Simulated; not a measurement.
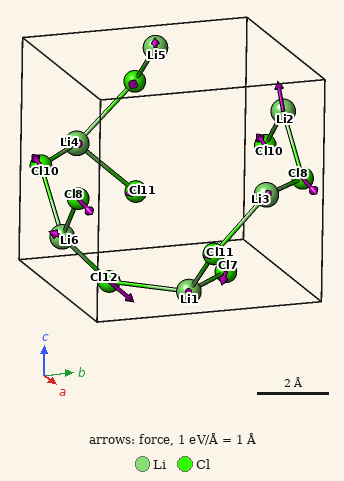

Starting geometry of solid LiCl (a generated structure, set up in P1) (coarse preliminary run) with the computed forces as purple arrows. A ball-and-stick model of the cell of the calculation, seen slightly off an axis.

These are results of DFT PBE, scalar-relativistic, plane waves, PAW, not measurements.

Input file:
```yaml
crystal:
  lattice:
    - [6.834200201, -0.0508514451, 0.1597208199]
    - [-0.0508514451, 6.7997631359, -0.029620814]
    - [0.1597208199, -0.029620814, 6.674973979]
  atoms:
    - { symbol: Li, position: [0.7517020912, 0.4954756922, 0.0223407765] }
    - { symbol: Li, position: [0.5139440398, -0.0128040888, 0.7220717663] }
    - { symbol: Li, position: [-0.0185430189, 0.7534942103, 0.4987846714] }
    - { symbol: Li, position: [0.0226974461, 0.2414269609, 0.5079632892] }
    - { symbol: Li, position: [0.2571375587, 0.5030164423, -0.0191110891] }
    - { symbol: Li, position: [0.5000023097, 0.0150776156, 0.2419473242] }
    - { symbol: Cl, position: [0.4922600549, 0.7507418666, 0.0153038976] }
    - { symbol: Cl, position: [0.7351445783, 1.0005740592, 0.481147903] }
    - { symbol: Cl, position: [0.0133106016, 0.4990083924, 0.7610401747] }
    - { symbol: Cl, position: [0.2589591921, 0.9998405201, 0.4961008046] }
    - { symbol: Cl, position: [-0.004628006, 0.5183949069, 0.2579619588] }
    - { symbol: Cl, position: [0.4780131524, 0.2357534224, 0.0144485229] }
basis:
  ecutwfc: 420
kpoints:
  mp_grid: { grid: [2, 2, 2] }
hamiltonian:
  xc: pbe
scf:
  occupations: { method: gaussian, width: 0.1 }
  lower_state_search: "off"
output:
  forces: true
  stress: true
  eigenvalues: true
relax:
  adjacent_minimum: "off"
  f_tol: 0.025
  max_steps: 60
  cell: { stress_tol: 0.25 }
```

Launched with:
```bash
dft run input.yaml --threads 1 --pin off --max-ram 2560MiB --backend cpu --events-out ev --progress --plain --runs-dir out
```

Is this structure relaxed? If not, where do the atoms go?

It isn't relaxed: the largest force vector, on Cl8, is 1.03 eV/Å. The final displacements follow the starting forces only in part (cosine between the two patterns 0.75). The atom that moves furthest relative to the cell is Li2 (0.22 Å along [−1 1 2]). Largest moves by element: Li 0.22 Å, Cl 0.19 Å. Cell: a 6.836 → 6.794 Å (−0.6 %), b 6.800 → 6.796 Å (−0.1 %), c 6.677 → 6.791 Å (+1.7 %), α 90.5° → 90.0°, β 87.3° → 89.2°, γ 90.9° → 90.3°. Volume +1.1 %. Near-neighbour distances that change, for instance: Li2–Cl8 2.157 → 2.395 Å, Li6–Cl12 2.157 → 2.395 Å, Li2–Cl12 2.576 → 2.406 Å, Li1–Cl12 2.556 → 2.403 Å. Bond angles that change, for instance: Li5–Cl12–Li6 132.1° → 120.9°, Li5–Cl7–Li6 130.0° → 120.3°, Cl7–Li2–Cl12 80.3° → 89.8°. The space group, which depends on the tolerance, stays P1 (No. 1). After 2 accepted moves (3 points after the start) the energy has fallen by 32.7 meV per atom. Largest force component: 1 eV/Å at the start, 0.011 eV/Å at the end. Pressure: 0.57 GPa at the start and −0.07 GPa at the end. The SCF was repeated once at an unchanged geometry on a basis and grid sized afresh for the cell, which shifted the energy by less than 0.05 meV per atom at most. Cost: 7.2 s on 1 thread of AMD EPYC 9R45 96-Core Processor (Zen 5), on a shared host, peak memory 0.55 GiB.
